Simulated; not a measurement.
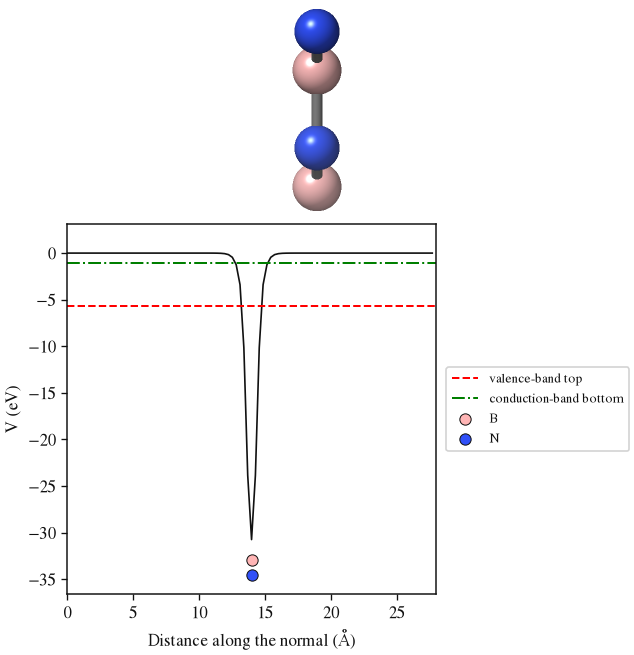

The picture comes from a calculation with the program.

Plane-averaged electrostatic potential energy of an electron across the slab; circles at the bottom mark the heights of the atoms (positions after relaxation). The structure is drawn too.

Input of the run:

```
crystal:
  lattice:
    - [2.4084861749, 0.0, 0.0]
    - [-1.2042430874, 2.0858102121, 0.0]
    - [0.0, 0.0, 28.0]
  atoms:
    - { symbol: B, position: [0.3333333333, 0.6666666667, 0.5] }
    - { symbol: "N", position: [0.6666666667, 0.3333333333, 0.5] }
  periodic: [true, true, false]
basis:
  ecutwfc: 420
kpoints:
  mp_grid: { grid: [12, 12, 1] }
  band_path:
    path:
      - [0, 0, 0]
      - [0.5, 0, 0]
      - [0.333333333333, 0.333333333333, 0]
      - [0, 0, 0]
    npoints: 8
hamiltonian:
  xc: pbe
  dispersion: d3bj
scf:
  occupations: { method: gaussian, width: 0.02 }
output:
  forces: true
  stress: true
  eigenvalues: true
relax:
  adjacent_minimum: "off"
  f_tol: 0.01
  max_steps: 40
```

What are the ionisation potential and the electron affinity of the slab?

Answer. From the vacuum level at the right face the ionisation potential is 5.63 eV and the electron affinity 1.09 eV; the left face gives the same. The slab's gap, their difference before rounding, is 4.54 eV. The two vacuum levels agree, so the slab has no net dipole along its normal.

How thick are slab and vacuum?

Answer. It is one flat layer of atoms in a cell 28.0 Å high.

The PBE+D3(BJ) relaxation behind this (2 atoms in its input) took 6.4 s on one thread (processor not recorded). The program was a development build.
